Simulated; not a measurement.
The input:

```
crystal:
  lattice:
    - [0.0, 1.5056951718, 1.5056951718]
    - [1.5056951718, 0.0, 1.5056951718]
    - [1.5056951718, 1.5056951718, 0.0]
  atoms:
    - { symbol: H, position: [0.0, 0.0, 0.0] }
    - { symbol: H, position: [0.25, 0.25, 0.25] }
kpoints:
  mp_grid: { grid: [14, 14, 14] }
  band_path:
    path:
      - [0.0, 0.0, 0.0]
      - [0.5, 0.0, 0.5]
      - [0.625, 0.25, 0.625]
      - [0.375, 0.375, 0.75]
      - [0.0, 0.0, 0.0]
      - [0.5, 0.5, 0.5]
      - [0.5, 0.25, 0.75]
      - [0.5, 0.0, 0.5]
    npoints: 8
scf:
  occupations: { method: fermi_dirac, width: 0.05 }
hamiltonian:
  xc: pbe
  pseudopotentials: { kind: all_electron, datasets: crystal }
output:
  forces: true
  stress: true
  eigenvalues: true
  efg: { contact_densities: true }
```

Launched with:
```bash
dft run input.yaml --threads 1 --pin off --max-ram 2048MiB --backend cpu --events-out ev --progress --plain --runs-dir out
```

What will the band structure look like? The path is Γ–X–U–K–Γ–L–W–X.

A metal: 2 bands cross the Fermi level along this path. The last band that the electron count would fill rises to 0.46 eV above the Fermi level at W, leaving holes there, and the next band dips to 0.52 eV below it at X, holding electrons: an overlap of 0.98 eV. Bands cross the Fermi level on Γ–X, X–U, L–W and W–X, and not on U–K, K–Γ and Γ–L.

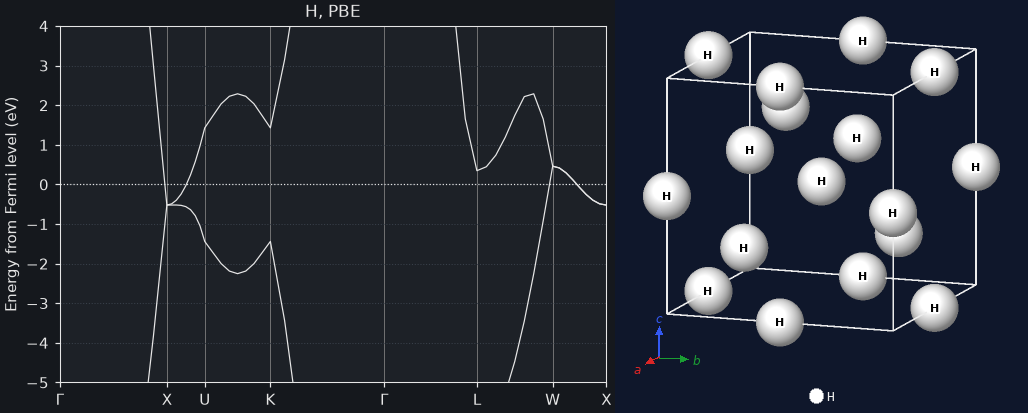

Band structure, beside the structure. Energies are counted from the Fermi level. The path runs straight from each named point to the next.

Run time: the run behind this (2 atoms in its input) took 2.1 s on one thread of Arm Neoverse V2, with a peak memory of 0.25 GiB. The host was shared, so the time is rough. The program was a development build.
